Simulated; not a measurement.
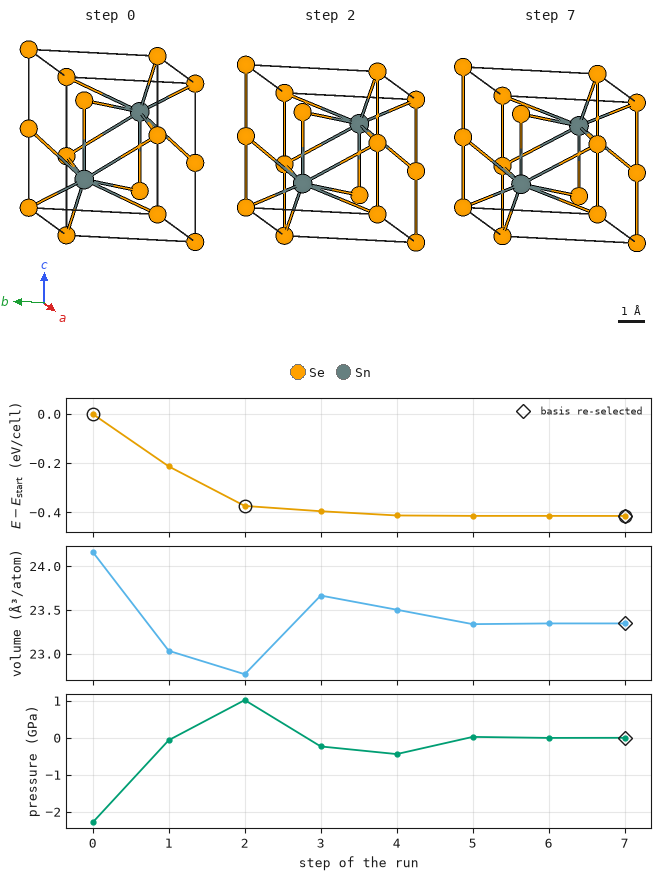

Frames of a relaxation of crystalline SnSe$_{2}$ (a generated structure, set up in P6_3/mmc), marked on the history of the run. The picture is a ball-and-stick view of the cell of the calculation, seen from a free direction.

The start is a swapped structure.

All numbers below come from DFT, PAW plane waves, r2SCAN.

The input:
```yaml
crystal:
  lattice:
    - [5.15082, 0.0, 0.0]
    - [-2.57541, 4.460745, 0.0]
    - [0.0, 0.0, 6.309837]
  atoms:
    - { symbol: Se, position: [0.3333, 0.6667, 0.75] }
    - { symbol: Se, position: [0.6666, 0.3333, 0.25] }
    - { symbol: Sn, position: [0.3333, 0.6667, 0.25] }
    - { symbol: Sn, position: [0.6666, 0.3333, 0.75] }
    - { symbol: Se, position: [0.0, 0.0, 0.0] }
    - { symbol: Se, position: [0.0, 0.0, 0.5] }
  symmetry: { tolerance: 0.0003 }
kpoints:
  mp_grid: { grid: [8, 8, 6], shift: [0, 0, 0] }
magnetization:
  spin_polarized: false
scf:
  occupations: { method: fermi_dirac }
  lower_state_search: "off"
hamiltonian:
  pseudopotentials: { kind: paw }
  xc: r2scan
basis:
  ecutwfc: 500
  fft_grid_basis: typed
relax:
  max_steps: 60
  cell: { p_target: 0.0 }
  f_tol: 0.03
output:
  forces: true
  stress: true
  eigenvalues: true
  bader: true
  populations: true
  elf: true
  write_potential: true
  volumetric_format: npy
  dos:
    e_range: [-12, 8]
    de: 0.05
    projected: { site_lists: { Se: [Se], Sn: [Sn] } }
checkpoint:
  read: saved_state
```

Run as
```bash
dft run input.yaml --threads 2 --pin off --max-ram 2560MiB --backend cpu --events-out ev --progress --plain --runs-dir out
```

Describe the path.

Answer. Over 6 accepted moves (7 points after the start) the energy falls by 0.414 eV per cell of the calculation. All forces vanish by symmetry, so only the cell relaxes. Pressure: −2.28 GPa at the start and 0.00 GPa at the end. The SCF was repeated once at an unchanged geometry on a basis and grid sized afresh for the cell, which shifted the energy by 0.2 meV per cell of the calculation at most. The atoms keep their places relative to the cell (all moves are under 0.005 Å). Cell: a = b 5.151 → 5.375 Å (+4.4 %), c 6.310 → 5.599 Å (−11.3 %). Volume −3.4 %. Among the contacts that change: Se1–Sn3 3.155 → 2.799 Å, Se5–Se6 3.155 → 2.799 Å, Se1–Sn4 2.974 → 3.103 Å, Sn3–Se5 3.366 → 3.404 Å. The space group stays P6_3/mmc (No. 194). Energy changes below include the shifts from bases selected anew. From step 0 to 2: volume −5.8 %, energy −0.374 eV per cell of the calculation. From step 2 to 7: volume +2.5 %, energy −40.7 meV per cell of the calculation.

```csv
step,"E − E(0), meV/atom","pressure, GPa","volume, Å³/atom",note
0,0.00,-2.28,24.163,
1,-35.48,-0.06,23.035,
2,-62.26,1.02,22.767,
3,-65.84,-0.23,23.666,
4,-68.71,-0.44,23.504,
5,-69.00,0.03,23.339,
6,-69.00,0.00,23.347,
7,-69.04,0.00,23.347,"same geometry, new basis"
```

The run behind this (6 atoms in its input) took 6.1 min of wall time on 2 threads of Arm Neoverse N1, with a peak memory of 0.91 GiB. The host was shared, and the program was a development build.
